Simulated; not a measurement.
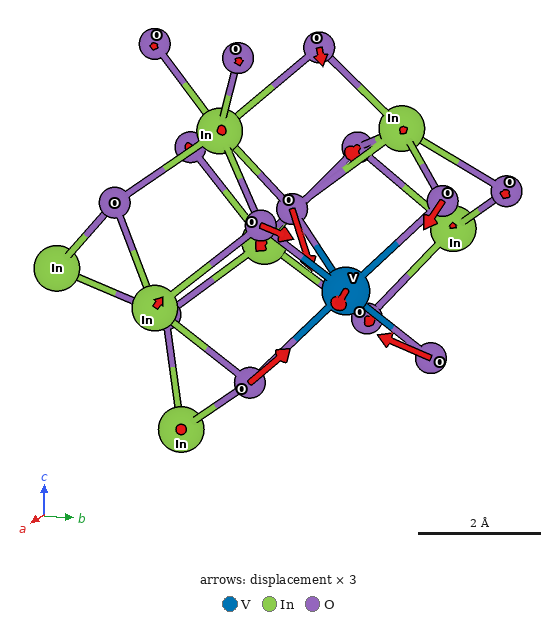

A relaxation of a defect cell of composition VIn31O48 (cell charge +2). The starting structure is drawn; red arrows show the displacements, magnified 3 times.

The picture is a ball-and-stick view of the atoms within 4.2 Å of the atom that moves most (axes of the cell of the calculation (origin shifted)), seen slightly off an axis.

All numbers below come from an electronic-structure code, DFT, PBEsol, PAW, plane waves. Settings: plane-wave cutoff 420 eV; k-point mesh 1 × 1 × 1; mesh shifted by (0.25, 0.25, 0.25); no spin polarisation; atoms relaxed in a fixed cell; force threshold 0.03 eV/Å; at most 80 steps.

Question: Atoms of which element are displaced furthest, and by how much?

Answer: Oxygen: up to 0.39 Å, against 0.24 Å for vanadium.

Question: What happened in the run?

Answer: After 6 geometry steps the energy has fallen by 3.903 eV per cell of the calculation. Largest force component: 2.1 eV/Å at the start, 0.017 eV/Å at the end. An O atom moves most: 0.39 Å along [1 1 −2]. By element the largest moves are O 0.39 Å, V 0.24 Å, In 0.09 Å. The lattice vectors keep their values. Some distances before and after: O–V 2.225 → 1.779 Å, O–V 2.189 → 1.779 Å, In–O 2.221 → 2.440 Å, In–O 2.099 → 2.258 Å. Bond angles that change, for instance: O–In–O 79.8° → 67.3°, In–O–In 127.5° → 115.6°, In–O–In 99.7° → 89.9°.

Limits of the set-up: the cell is charged, on a uniform background, and energies carry no finite-size correction.

Run time: a run of the PBEsol relaxation behind this (80 atoms in its input) needed 7.1 s (wall time) on one NVIDIA GB200 GPU, with 8 threads of Arm Neoverse V2. Launch command: `dft run in.yaml --threads 8 --pin off --max-ram 118750MiB --runs-dir r --events-out ev --progress --plain --backend cuda --devices 0, --max-vram 170GiB`. The host was shared, so the time is rough. The program was a development build.
